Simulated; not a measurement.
# CO$_{2}$: geometry relaxation (part 1 of 3)

The run: geometry relaxation of CO$_{2}$ (Ibam, 6 atoms in the cell). Method and program: DFT, r2SCAN+rVV10, plane waves, PAW, no spin polarisation.

The structure was built on a prototype by a generator. The geometry comes from this level: PBEsol.

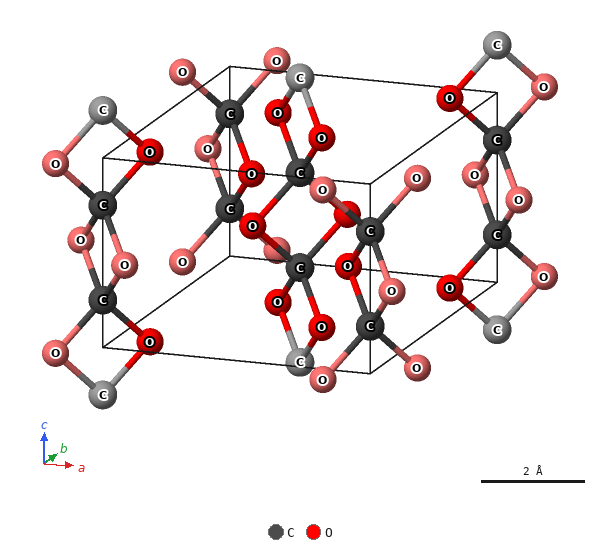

Fig. 1: The input geometry (ball-and-stick view of the cell 2 times as large as that of the calculation, set on its symmetry axes, seen slightly off an axis; neighbours outside the cell are drawn fainter). Near neighbours in the crystal (not all of them lie inside the picture): C has 4 O at 1.40 Å; O has 2 C at 1.40 Å.

Results in brief

- outcome: converged
- space group (tolerance 0.01 Å): Ibam (72)
- electrons treated: 32
- free energy: −2771.0195 eV
- Fermi energy: 6.490 eV
- gap on the k-point mesh: 8.75 eV
- pressure: 0.01 GPa
- final volume: 58.56 Å³
- largest force (length of the vector) at the end: 0.004 eV/Å
- final cell: a = 4.563 Å, b = 4.563 Å, c = 4.563 Å, α = 123.54°, β = 78.55°, γ = 130.23°
- hardware: 2 threads of AMD EPYC (Zen 5), 32 GiB of memory available, shared host
- wall time: 1.7 min (CPU time 3.4 min)
- peak memory: 0.97 GiB

Input file
```yaml
crystal:
  lattice:
    - [-2.7863504178, 3.5858241571, 1.9234778781]
    - [2.7863504178, -3.5858241571, 1.9234778781]
    - [2.7863504178, 3.5858241571, -1.9234778781]
  atoms:
    - { symbol: C, position: [0.75, 0.75, 0.0] }
    - { symbol: C, position: [0.25, 0.25, 0.0] }
    - { symbol: O, position: [0.8998719204, 0.8707792636, 0.770651184] }
    - { symbol: O, position: [0.1001280796, 0.1292207364, 0.229348816] }
    - { symbol: O, position: [0.6001280796, 0.3707792636, 0.9709073432] }
    - { symbol: O, position: [0.3998719204, 0.6292207364, 0.0290926568] }
kpoints:
  mp_grid: { grid: [8, 8, 8] }
hamiltonian:
  xc: r2scan
  dispersion: rvv10
scf:
  occupations: { method: fermi_dirac, width: 0.03 }
relax:
  f_tol: 0.01
  cell: {}
  max_steps: 120
output:
  write_density: true
  write_potential: true
  elf: true
  volumetric_format: npy
```

Command:
```bash
dft run input.yaml --threads 2 --pin off --max-ram 2211MiB --backend cpu --events-out ev --progress --plain --runs-dir out
```

What the program printed
```
Engine: dft, x86_64-unknown-linux-gnu
Pseudopotentials: kind: paw
Pseudopotential: C, paw, valence charge 4, recommended cutoff 500 eV (meta_gga), C.paw
Pseudopotential: O, paw, valence charge 6, recommended cutoff 500 eV (meta_gga), O.paw
Functional definition: r2SCAN+rVV10
  parameter k0 = 0.174
  parameter k1 = 0.065
  parameter a1 = 4.9479
  exchange = r2scan_x(k0 = k0, k1 = k1, a1 = a1)
  correlation = r2scan_c + rvv10(11.95, 0.0093)
Crystal: 6 atoms, lattice volume = 76.873 Å³
Basis set: ecut = 500 eV, 1925 PW (Γ), exchange–correlation on 180×180×180 points (64 copies of the dense FFT grid, shifted against one another)
Bands: 22, of which v1, the nominal top of the filled ones, is band 16 counted from 1 (15 counted from 0)
Symmetry: 8 space group operations
Space group: Ibam (ITA 72), of the structure as read, at distance tolerance 4.3e-5 Å
k-points: 95 of 512
Non-local potential: C, projectors of the file, l = 0: 2, l = 1: 2, l = 2: 1
Non-local potential: O, projectors of the file, l = 0: 2, l = 1: 2, l = 2: 1
PAW form: soft (Blöchl's): semilocal exchange-correlation on the pseudo side does not see the compensation charge
rVV10 density: all electrons in the spheres
PAW frozen core: C, regenerated for the run's functional (the file was generated under x = pbe(κ = 0.804, μ = 0.2195149727645171), c = pbe(β = 0.06672455060314922))
PAW frozen core: O, regenerated for the run's functional (the file was generated under x = pbe(κ = 0.804, μ = 0.2195149727645171), c = pbe(β = 0.06672455060314922))
PAW one-centre angular grid: C, 302 points (default); XC on 239 of its mesh's 2573 points in the sphere
PAW one-centre angular grid: O, 302 points (default); XC on 160 Gauss nodes
Initial density: superposition of atomic densities (neutral atoms: chi_scale 0, normalization atom), corrected by the library's trained network
Initial wavefunctions: pseudopotential atomic-orbital guess
Functional: x = r2scan, c = r2scan + rvv10(b = 11.95, C = 0.0093); τ floored in thin density (d = 2e-4 eV/Å³)
SCF iter   1: F=—  HF=-2770.781072 eV  |F-HF|=—  |Δ(HF+E_count)|=         —  Δρ=1.10e-2  dr2=5.67e-2  dr2_τ=7.88e-1  ethr=1.77e-3  ⟨swp⟩=5.7  Hψ=9925  notcnv=0  defer=2
preconditioner: auto → none  [insulator: Δε(μ)=7.941 eV  Ē_g=19.581 eV  σ=0.030 eV  W_gap=1.00  n_scr=16 (ndim 8)  ℏωp=24.0 eV  f_vac=0.321  D(μ)=0.00/eV (n_scr^D=0)  ε∞_Penn≈2.5]
SCF iter   2: F=—  HF=-2770.908018 eV  |F-HF|=—  |Δ(HF+E_count)|=   1.27e-1  Δρ=5.67e-3  dr2=6.72e-3  dr2_τ=2.60e-3  ethr=1.77e-4  ⟨swp⟩=3.0  Hψ=5099  notcnv=0  defer=125
SCF iter   3: F=—  HF=-2770.907847 eV  |F-HF|=—  |Δ(HF+E_count)|=   1.71e-4  Δρ=2.45e-3  dr2=1.41e-3  dr2_τ=2.00e-4  ethr=2.10e-5  ⟨swp⟩=2.0  Hψ=3530  notcnv=0  defer=125
SCF iter   4: F=—  HF=-2770.907899 eV  |F-HF|=—  |Δ(HF+E_count)|=   5.27e-5  Δρ=4.33e-4  dr2=3.78e-5  dr2_τ=1.56e-5  ethr=4.40e-6  ⟨swp⟩=2.0  Hψ=3710  notcnv=0  defer=125
SCF iter   5: F=—  HF=-2770.907912 eV  |F-HF|=—  |Δ(HF+E_count)|=   1.29e-5  Δρ=9.65e-5  dr2=1.89e-6  dr2_τ=3.09e-7  ethr=1.18e-7  ⟨swp⟩=2.5  Hψ=3406  notcnv=0  defer=125
SCF iter   6: F=-2770.907915 eV  HF=-2770.907914 eV  |F-HF|=5.43e-8  |Δ(HF+E_count)|=   2.26e-6  Δρ=1.32e-5  dr2=3.35e-8  dr2_τ=6.63e-9  ethr=3.13e-10  ⟨swp⟩=7.4  Hψ=14331  notcnv=0
SCF 1 converged in 6 iterations: F = -2770.907915 eV  dr2 = 3.35e-8
  greatest PAW one-centre occupation: 0.879 electrons in one spin orbital (limit 2), on the O atom at site 5 (counted from 0), in its partial waves of l = 0
relax step   1: F+E_penalty+E_count = -2770.90791452 eV  Δ(F+E_penalty+E_count) = +0.000e0 eV  max|allowed force component| = 9.388e-2 eV/Å  Δτ_max = 0.0000 Å  P = -1.700 GPa  Ω = 76.873 Å³  (6 SCF iters, dr2 threshold 1.00e-7 eV, accepted)
Crystal: 6 atoms, lattice volume = 71.950 Å³
Basis set: ecut = 500 eV, 1831 PW (Γ), exchange–correlation on 180×180×180 points (64 copies of the dense FFT grid, shifted against one another)
rVV10 density: all electrons in the spheres
Initial density: handed on by an earlier stage of this run
Initial wavefunctions: those handed on with the density
iter 1 solved again at ethr=5.02e-5 eV; its pass at ethr=3.10e-3 eV (dr2=1.61e-2 eV) is discarded
SCF iter   1: F=—  HF=-2771.177501 eV  |F-HF|=—  |Δ(HF+E_count)|=         —  Δρ=9.49e-3  dr2=1.61e-2  dr2_τ=2.38e-1  ethr=5.02e-5  ⟨swp⟩=2.0  Hψ=14728  notcnv=0
preconditioner: auto → none  [insulator: Δε(μ)=8.051 eV  Ē_g=19.677 eV  σ=0.030 eV  W_gap=1.00  n_scr=16 (ndim 8)  ℏωp=24.8 eV  f_vac=0.270  D(μ)=0.00/eV (n_scr^D=0)  ε∞_Penn≈2.6]
SCF iter   2: F=—  HF=-2770.948322 eV  |F-HF|=—  |Δ(HF+E_count)|=   2.29e-1  Δρ=5.10e-3  dr2=4.36e-3  dr2_τ=5.94e-4  ethr=5.02e-5  ⟨swp⟩=3.0  Hψ=4737  notcnv=0
SCF iter   3: F=—  HF=-2770.950849 eV  |F-HF|=—  |Δ(HF+E_count)|=   2.53e-3  Δρ=1.48e-3  dr2=1.58e-3  dr2_τ=2.00e-4  ethr=1.36e-5  ⟨swp⟩=2.0  Hψ=3766  notcnv=0
SCF iter   4: F=—  HF=-2770.950429 eV  |F-HF|=—  |Δ(HF+E_count)|=   4.20e-4  Δρ=2.35e-4  dr2=2.80e-5  dr2_τ=6.97e-6  ethr=4.95e-6  ⟨swp⟩=2.3  Hψ=3650  notcnv=0
SCF iter   5: F=—  HF=-2770.950440 eV  |F-HF|=—  |Δ(HF+E_count)|=   1.10e-5  Δρ=7.36e-5  dr2=1.78e-6  dr2_τ=1.88e-7  ethr=8.74e-8  ⟨swp⟩=2.0  Hψ=3233  notcnv=0
SCF iter   6: F=-2770.950441 eV  HF=-2770.950441 eV  |F-HF|=9.52e-8  |Δ(HF+E_count)|=   1.30e-6  Δρ=1.68e-5  dr2=4.84e-8  dr2_τ=1.28e-8  ethr=1.87e-9  ⟨swp⟩=9.5  Hψ=14105  notcnv=0
SCF 2 converged in 6 iterations: F = -2770.950441 eV  dr2 = 4.84e-8
relax step   2: F+E_penalty+E_count = -2770.95044132 eV  Δ(F+E_penalty+E_count) = -4.253e-2 eV  max|allowed force component| = 1.159e-2 eV/Å  Δτ_max = 0.0319 Å  P = -1.019 GPa  Ω = 71.950 Å³  energy of the carried Pulay correction = +2.952e-3 eV  (6 SCF iters, dr2 threshold 6.00e-7 eV, accepted)
[... from here on the SCF iterations and repeated set-up lines of each step are left out, up to the last step ...]
SCF 3 converged in 6 iterations: F = -2770.999664 eV  dr2 = 1.61e-7
relax step   3: F+E_penalty+E_count = -2770.99966391 eV  Δ(F+E_penalty+E_count) = -4.922e-2 eV  max|allowed force component| = 1.765e-1 eV/Å  Δτ_max = 0.0455 Å  P = +0.416 GPa  Ω = 65.519 Å³  energy of the carried Pulay correction = +7.117e-3 eV  (6 SCF iters, dr2 threshold 6.00e-7 eV, accepted)
SCF 4 converged in 6 iterations: F = -2771.008956 eV  dr2 = 1.28e-7
relax step   4: F+E_penalty+E_count = -2771.00895586 eV  Δ(F+E_penalty+E_count) = -9.292e-3 eV  max|allowed force component| = 4.479e-1 eV/Å  Δτ_max = 0.0637 Å  P = -1.737 GPa  Ω = 59.837 Å³  energy of the carried Pulay correction = +1.112e-2 eV  (6 SCF iters, dr2 threshold 6.00e-7 eV, accepted)
SCF 5 converged in 5 iterations: F = -2771.008661 eV  dr2 = 3.65e-7
relax step   5: F+E_penalty+E_count = -2771.00866058 eV  Δ(F+E_penalty+E_count) = +2.953e-4 eV  max|allowed force component| = 3.296e-1 eV/Å  Δτ_max = 0.0020 Å  P = +2.629 GPa  Ω = 57.895 Å³  energy of the carried Pulay correction = +1.257e-2 eV  (5 SCF iters, dr2 threshold 6.00e-7 eV, rejected (line search))
SCF 6 converged in 9 iterations: F = -2771.021238 eV  dr2 = 4.04e-12
relax step   6: F+E_penalty+E_count = -2771.02123794 eV  Δ(F+E_penalty+E_count) = -1.228e-2 eV  max|allowed force component| = 4.063e-2 eV/Å  Δτ_max = 0.0195 Å  P = +0.109 GPa  Ω = 60.778 Å³  energy of the carried Pulay correction = +1.044e-2 eV  (9 SCF iters, accepted)
SCF 7 converged in 6 iterations: F = -2771.021961 eV  dr2 = 1.18e-8
relax step   7: F+E_penalty+E_count = -2771.02196138 eV  Δ(F+E_penalty+E_count) = -7.234e-4 eV  max|allowed force component| = 2.435e-2 eV/Å  Δτ_max = 0.0097 Å  P = +0.038 GPa  Ω = 60.680 Å³  energy of the carried Pulay correction = +1.051e-2 eV  (6 SCF iters, dr2 threshold 1.24e-7 eV, accepted)
SCF 8 converged in 6 iterations: F = -2771.025241 eV  dr2 = 3.24e-8
relax step   8: F+E_penalty+E_count = -2771.02524103 eV  Δ(F+E_penalty+E_count) = -3.280e-3 eV  max|allowed force component| = 8.211e-2 eV/Å  Δτ_max = 0.0437 Å  P = +0.457 GPa  Ω = 59.896 Å³  energy of the carried Pulay correction = +1.108e-2 eV  (6 SCF iters, dr2 threshold 3.71e-8 eV, accepted)
SCF 9 converged in 6 iterations: F = -2771.026337 eV  dr2 = 8.63e-8
relax step   9: F+E_penalty+E_count = -2771.02633700 eV  Δ(F+E_penalty+E_count) = -1.096e-3 eV  max|allowed force component| = 2.632e-1 eV/Å  Δτ_max = 0.0588 Å  P = +1.611 GPa  Ω = 58.690 Å³  energy of the carried Pulay correction = +1.198e-2 eV  (6 SCF iters, dr2 threshold 6.00e-7 eV, accepted)
SCF 10 converged in 6 iterations: F = -2771.028819 eV  dr2 = 1.85e-8
relax step  10: F+E_penalty+E_count = -2771.02881914 eV  Δ(F+E_penalty+E_count) = -2.482e-3 eV  max|allowed force component| = 3.370e-2 eV/Å  Δτ_max = 0.0194 Å  P = +0.126 GPa  Ω = 59.215 Å³  energy of the carried Pulay correction = +1.158e-2 eV  (6 SCF iters, dr2 threshold 6.00e-7 eV, accepted)
SCF 11 converged in 6 iterations: F = -2771.030357 eV  dr2 = 4.44e-8
relax step  11: F+E_penalty+E_count = -2771.03035714 eV  Δ(F+E_penalty+E_count) = -1.538e-3 eV  max|allowed force component| = 2.422e-2 eV/Å  Δτ_max = 0.0222 Å  P = +0.072 GPa  Ω = 58.921 Å³  energy of the carried Pulay correction = +1.180e-2 eV  (6 SCF iters, dr2 threshold 1.82e-7 eV, accepted)
SCF 12 converged in 6 iterations: F = -2771.030767 eV  dr2 = 5.24e-8
relax step  12: F+E_penalty+E_count = -2771.03076652 eV  Δ(F+E_penalty+E_count) = -4.094e-4 eV  max|allowed force component| = 1.013e-1 eV/Å  Δτ_max = 0.0439 Å  P = +0.662 GPa  Ω = 58.322 Å³  energy of the carried Pulay correction = +1.225e-2 eV  (6 SCF iters, dr2 threshold 9.89e-8 eV, rejected (line search))
SCF 13 converged in 9 iterations: F = -2771.030548 eV  dr2 = 8.65e-12
relax step  13: F+E_penalty+E_count = -2771.03054846 eV  Δ(F+E_penalty+E_count) = -1.913e-4 eV  max|allowed force component| = 2.150e-2 eV/Å  Δτ_max = 0.0058 Å  P = +0.088 GPa  Ω = 58.904 Å³  energy of the carried Pulay correction = +1.181e-2 eV  (9 SCF iters, accepted)
SCF 14 converged in 6 iterations: F = -2771.031223 eV  dr2 = 5.38e-8
relax step  14: F+E_penalty+E_count = -2771.03122327 eV  Δ(F+E_penalty+E_count) = -6.748e-4 eV  max|allowed force component| = 9.067e-3 eV/Å  Δτ_max = 0.0158 Å  P = -0.039 GPa  Ω = 58.795 Å³  energy of the carried Pulay correction = +1.190e-2 eV  (6 SCF iters, dr2 threshold 6.00e-7 eV, accepted)
SCF 15 converged in 7 iterations: F = -2771.031427 eV  dr2 = 7.08e-9
relax step  15: F+E_penalty+E_count = -2771.03142684 eV  Δ(F+E_penalty+E_count) = -2.036e-4 eV  max|allowed force component| = 9.632e-3 eV/Å  Δτ_max = 0.0108 Å  P = +0.051 GPa  Ω = 58.610 Å³  energy of the carried Pulay correction = +1.203e-2 eV  (7 SCF iters, dr2 threshold 3.17e-8 eV, accepted)
SCF 16 converged in 6 iterations: F = -2771.031391 eV  dr2 = 2.33e-9
relax step  16: F+E_penalty+E_count = -2771.03139104 eV  Δ(F+E_penalty+E_count) = +3.580e-5 eV  max|allowed force component| = 1.247e-3 eV/Å  Δτ_max = 0.0035 Å  P = -0.005 GPa  Ω = 58.676 Å³  energy of the carried Pulay correction = +1.198e-2 eV  (6 SCF iters, dr2 threshold 1.40e-8 eV, accepted)
SCF 17 converged in 7 iterations: F = -2771.019344 eV  dr2 = 2.67e-12
relax step  17: F+E_penalty+E_count = -2771.01934386 eV  Δ(F+E_penalty+E_count) = +1.205e-2 eV  max|allowed force component| = 2.438e-3 eV/Å  Δτ_max = 0.0000 Å  P = +0.036 GPa  Ω = 58.676 Å³  stress off target by 9.86e-2 GPa  SCF on the basis re-selected at this cell (its energy is not comparable with the rows above)  (7 SCF iters)
SCF 18 converged in 7 iterations: F = -2771.019591 eV  dr2 = 5.01e-9
relax step  18: F+E_penalty+E_count = -2771.01959135 eV  Δ(F+E_penalty+E_count) = -2.475e-4 eV  max|allowed force component| = 1.140e-2 eV/Å  Δτ_max = 0.0102 Å  P = +0.063 GPa  Ω = 58.549 Å³  energy of the carried Pulay correction = +8.352e-5 eV  (7 SCF iters, dr2 threshold 2.43e-8 eV, accepted)
SCF 19 converged in 4 iterations: F = -2771.019593 eV  dr2 = 2.44e-8
relax step  19: F+E_penalty+E_count = -2771.01959336 eV  Δ(F+E_penalty+E_count) = -2.012e-6 eV  max|allowed force component| = 3.575e-3 eV/Å  Δτ_max = 0.0008 Å  P = +0.007 GPa  Ω = 58.558 Å³  energy of the carried Pulay correction = +7.588e-5 eV  (4 SCF iters, dr2 threshold 2.44e-8 eV, accepted)
rVV10 density: all electrons in the spheres
iter 1 solved again at ethr=2.51e-7 eV; its pass at ethr=3.10e-3 eV (dr2=8.02e-5 eV) is discarded
SCF iter   1: F=—  HF=-2771.019505 eV  |F-HF|=—  |Δ(HF+E_count)|=         —  Δρ=4.52e-5  dr2=1.22e-7  dr2_τ=3.72e-7  ethr=2.51e-7  ⟨swp⟩=3.2  Hψ=15056  notcnv=0
preconditioner: auto → none  [insulator: Δε(μ)=8.746 eV  Ē_g=19.966 eV  σ=0.030 eV  W_gap=1.00  n_scr=14 (ndim 8)  ℏωp=27.4 eV  f_vac=0.144  D(μ)=0.00/eV (n_scr^D=0)  ε∞_Penn≈2.9]
SCF iter   2: F=—  HF=-2771.019509 eV  |F-HF|=—  |Δ(HF+E_count)|=   3.41e-6  Δρ=2.24e-5  dr2=2.94e-8  dr2_τ=9.58e-8  ethr=3.81e-10  ⟨swp⟩=2.9  Hψ=4023  notcnv=0
SCF iter   3: F=—  HF=-2771.019508 eV  |F-HF|=—  |Δ(HF+E_count)|=   2.78e-8  Δρ=8.02e-6  dr2=7.89e-9  dr2_τ=1.19e-8  ethr=9.20e-11  ⟨swp⟩=2.0  Hψ=3579  notcnv=0
SCF iter   4: F=—  HF=-2771.019508 eV  |F-HF|=—  |Δ(HF+E_count)|=   3.54e-9  Δρ=6.53e-7  dr2=7.31e-11  dr2_τ=5.68e-11  ethr=2.47e-11  ⟨swp⟩=2.0  Hψ=3557  notcnv=0
SCF iter   5: F=-2771.019508 eV  HF=-2771.019508 eV  |F-HF|=2.73e-12  |Δ(HF+E_count)|=  1.02e-10  Δρ=1.71e-7  dr2=6.90e-12  dr2_τ=4.44e-12  ethr=1.00e-12  ⟨swp⟩=6.5  Hψ=9869  notcnv=0
SCF 20 converged in 5 iterations: F = -2771.019508 eV  dr2 = 6.90e-12
relax step  20: F+E_penalty+E_count = -2771.01950847 eV  Δ(F+E_penalty+E_count) = +8.489e-5 eV  max|allowed force component| = 3.674e-3 eV/Å  Δτ_max = 0.0000 Å  P = +0.009 GPa  Ω = 58.558 Å³  stress off target by 3.30e-2 GPa  SCF on the basis re-selected at this cell (its energy is not comparable with the rows above)  (5 SCF iters)
```
